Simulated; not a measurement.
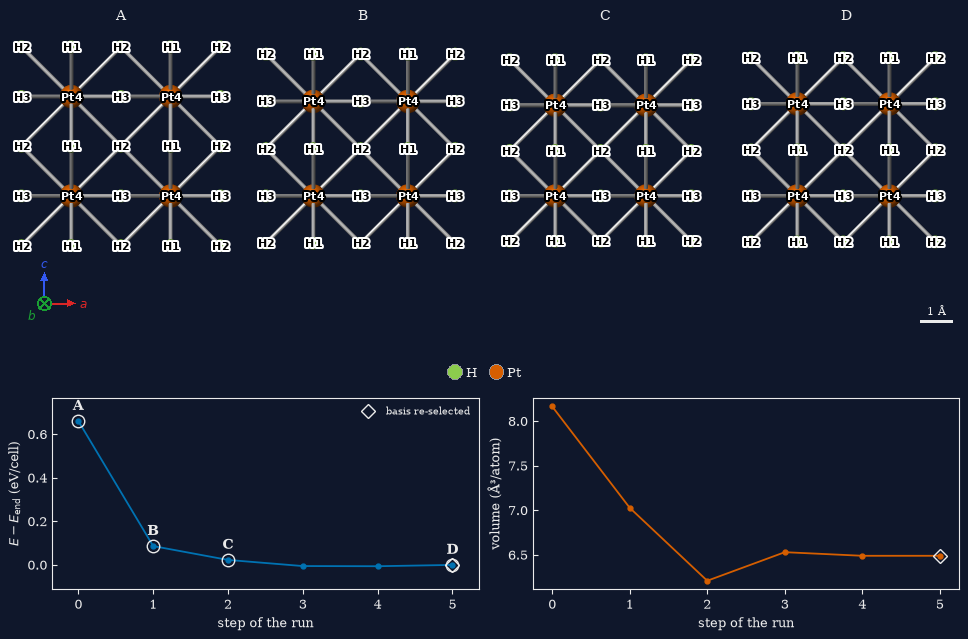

Frames of a relaxation of crystalline H₃Pt (built on the Cu3Au (L1_2)_221 type) (coarse preliminary run), marked on the history of the run. The picture is a ball-and-stick view of the cell of the calculation, seen along the b axis.

Case: Cu3Au (L1_2) type (Pm-3m, No. 221).

The calculation used DFT PBE, scalar-relativistic, plane waves, PAW.

Input file:
```yaml
crystal:
  lattice:
    - [3.1965116335, 0.0, 0.0]
    - [0.0, 3.1965116335, 0.0]
    - [0.0, 0.0, 3.1965116335]
  atoms:
    - { symbol: H, position: [0.0, 0.5, 0.5] }
    - { symbol: H, position: [0.5, 0.0, 0.5] }
    - { symbol: H, position: [0.5, 0.5, 0.0] }
    - { symbol: Pt, position: [0.0, 0.0, 0.0] }
basis:
  ecutwfc: 420
kpoints:
  mp_grid: { grid: [6, 6, 6] }
hamiltonian:
  xc: pbe
scf:
  occupations: { method: gaussian, width: 0.1 }
  lower_state_search: "off"
output:
  forces: true
  stress: true
  eigenvalues: true
relax:
  adjacent_minimum: "off"
  f_tol: 0.04
  max_steps: 70
  cell: { stress_tol: 0.4 }
```

Run as
```bash
dft run input.yaml --threads 1 --pin off --max-ram 2560MiB --backend cpu --events-out ev --progress --plain --runs-dir out
```

### Describe the path.

No atom moves by more than 0.005 Å relative to the cell. The volume changes by −20.5 %, with a = b = c 3.197 → 2.961 Å (−7.4 %). Among the contacts that change: H1–Pt4 2.260 → 2.094 Å. The space group stays Pm-3m (No. 221). After 4 accepted moves (5 points after the start) the energy has fallen by 0.661 eV per cell of the calculation. All forces vanish by symmetry, so only the cell relaxes. The pressure goes from −25.51 to −0.07 GPa. At 1 point the geometry stayed and the basis and grid were re-selected for the new cell (energy shift of 6.0 meV per cell of the calculation at most each time). Energy changes below include the shifts from bases selected anew. From step 0 to 1: volume −13.9 %, energy −0.574 eV per cell of the calculation. From step 1 to 2: volume −11.6 %, energy −63.6 meV per cell of the calculation. From step 2 to 5: volume +4.5 %, energy −22.9 meV per cell of the calculation.

```
step  E − E(0), meV/atom  pressure, GPa  volume, Å³/atom                      note
   0                0.00         -25.51            8.165                          
   1             -143.60         -12.43            7.028                          
   2             -159.52           9.06            6.210                          
   3             -166.55          -1.15            6.530                          
   4             -166.75          -0.01            6.490                          
   5             -165.24          -0.07            6.490  same geometry, new basis
```

Time and hardware: the PBE cell relaxation behind this (4 atoms in its input) needed 2.7 s (wall time) on one thread of Intel Xeon 6975P-C (Granite Rapids), with a peak memory of 0.31 GiB. The host was shared, so the time is rough. The program was a development build.
